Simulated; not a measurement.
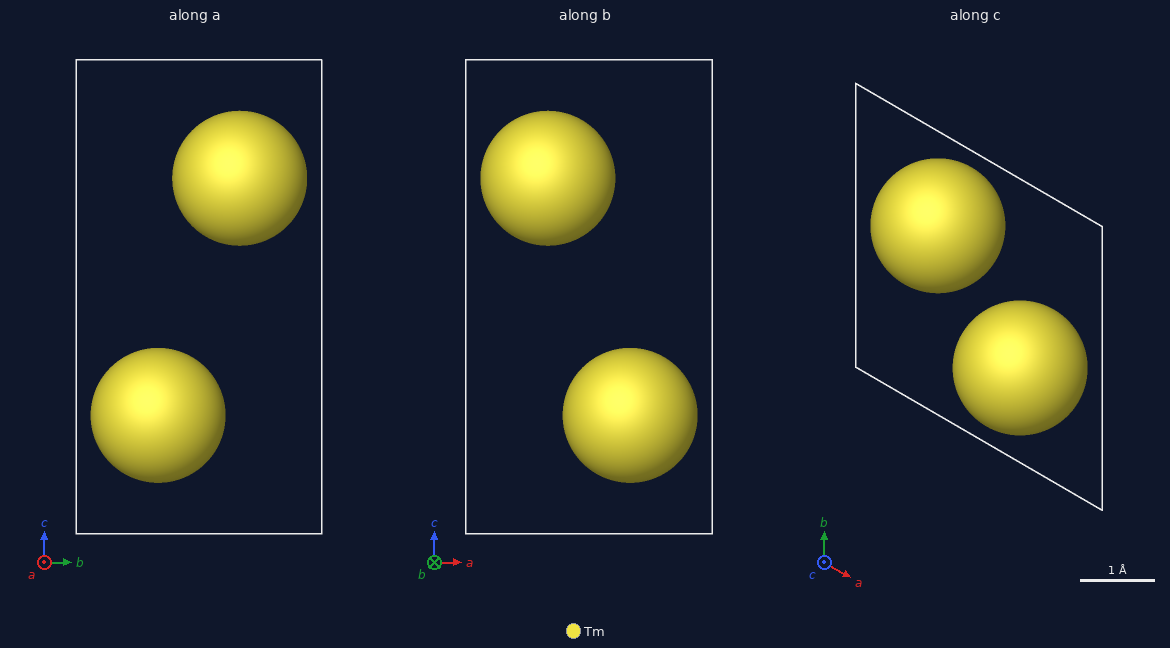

Spheres-only representation of a periodic structure, projected along the a axis, along the b axis and along the c axis. The outline marks the unit cell.

Edges and angles: a = 3.88 Å, b = 3.87 Å, c = 6.46 Å, α = 90.00°, β = 90.00°, γ = 120.16°.

Q: Count the atoms in the cell.

A: 2 (thulium), counting shared atoms by their share.

Q: From which higher-symmetry structure does this one deviate slightly?

A: Strictly the space group is Cmcm (No. 63, within 0.01 Å). It is a distorted form of a primitive hexagonal structure, space group P6_3/mmc (No. 194) within 0.25 Å: hexagonal close-packed (Mg type).

It goes back to the standard structure of this element. The cell was then set to another volume. It was set up as input for a calculation with the program.

Cost: the HSE06 single point behind this (2 atoms in its input) was stopped at its time limit after 5 min of wall time on 4 threads (processor not recorded). The program was a development build.
